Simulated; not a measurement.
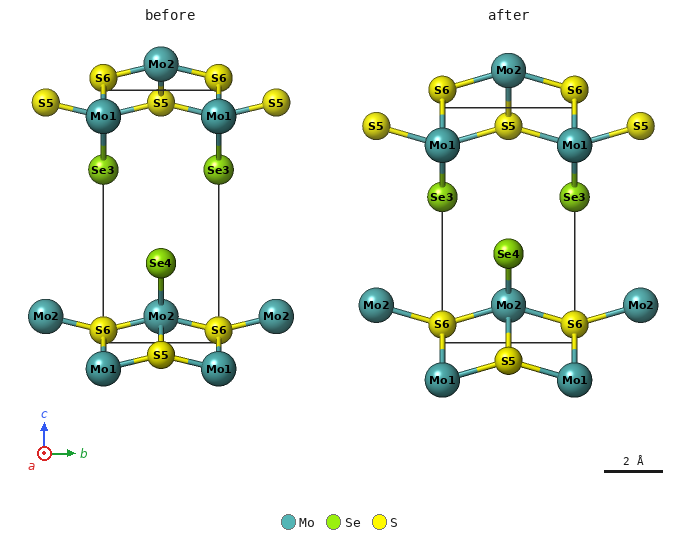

The structure of a crystal of MoSeS (built on the AlClO-59 type type) before (left) and after (right) a relaxation, at one scale.

Style: ball-and-stick. Shown: the cell of the calculation, along the a axis.

All numbers below come from an electronic-structure code, DFT, PBEsol, plane waves, PAW. Set-up: plane-wave cutoff 420 eV; k-point mesh 6 × 6 × 4; occupations fermi dirac; smearing width 0.03 eV; no spin polarisation; cell and atoms relaxed; force threshold 0.01 eV/Å; at most 120 steps.

> Describe what moved and what it gained.

The largest moves relative to the cell, 0.53 Å, are those of Se3 and Se4. Se3 goes along −c. By element the largest moves are Se 0.53 Å, Mo 0.46 Å, S 0.24 Å. The volume changes by −2.2 %, with a 3.501 → 3.211 Å (−8.3 %), b 4.034 → 4.626 Å (+14.7 %), c 8.834 → 8.217 Å (−7.0 %). Some distances before and after: Mo1–S5 2.075 → 2.409 Å, Mo1–S6 2.208 → 2.521 Å, Mo1–Se3 2.556 → 2.418 Å. Bond angles that change, for instance: S6–Mo1–S6 104.9° → 79.1°, Mo1–S6–Mo1 104.9° → 79.1°, Se3–Mo1–S6 84.3° → 98.8°. The space group stays Pmmn (No. 59). Over 9 accepted moves (11 points after the start) the energy falls by 1000 meV per atom. The largest force component goes from 7.3 to 0.0044 eV/Å. The pressure goes from 33.76 to −0.02 GPa. The SCF was repeated twice at an unchanged geometry on a basis and grid sized afresh for the cell, which shifted the energy by 0.6 meV per atom at most. Cost: 71 s on 2 threads of Arm Neoverse V2, on a shared host, peak memory 0.53 GiB.

Limits of the set-up: without a dispersion correction the spacing of layers or molecules that only dispersion holds together is unreliable.
